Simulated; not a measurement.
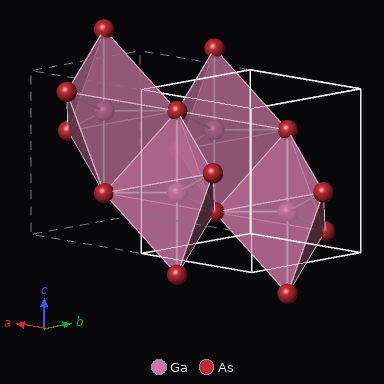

The image is a polyhedral drawing of a crystal, viewed from a general direction. 2×1×1 cells are drawn; the solid outline is the conventional unit cell. A few atoms beyond the faces are included.

GaAs, space group P6_3/mmc (No. 194), a = 4.25 Å, b = 4.25 Å, c = 5.77 Å, α = 90.00°, β = 90.00°, γ = 120.00°.

Method used: DFT, HSE06, plane waves, PAW. It ran with an energy cutoff of 420 eV, the zone sampled with 6×6×2 points, Fermi-Dirac smearing of 0.02 eV, no spin polarisation.

> How large a gap does the method give, if there is one?

No gap: in this calculation bands cross the Fermi level.

> Under what pressure is the structure?

The computed pressure is 0.6 GPa (compressed: it would expand). The stress isn't hydrostatic: its largest component is 3.7 GPa in size.

It goes back to a structure type filled with these elements by a generator (whether the compound takes this form wasn't checked). Earlier steps of the study, as a rule a relaxation of our own, may have changed the cell and positions, so they can lie some per cent off the listed ones. The program was used for an electronic-structure calculation on it.

The HSE06 single point behind this (4 atoms in its input) took 39 s of wall time on 4 threads of Arm Neoverse N1, with a peak memory of 1.6 GiB. Launch command: `dft run input.yaml --threads 4 --pin off --max-ram 3686MiB --backend cpu --events-out ev --progress --plain --runs-dir out`. The host was shared, and the program was a development build.
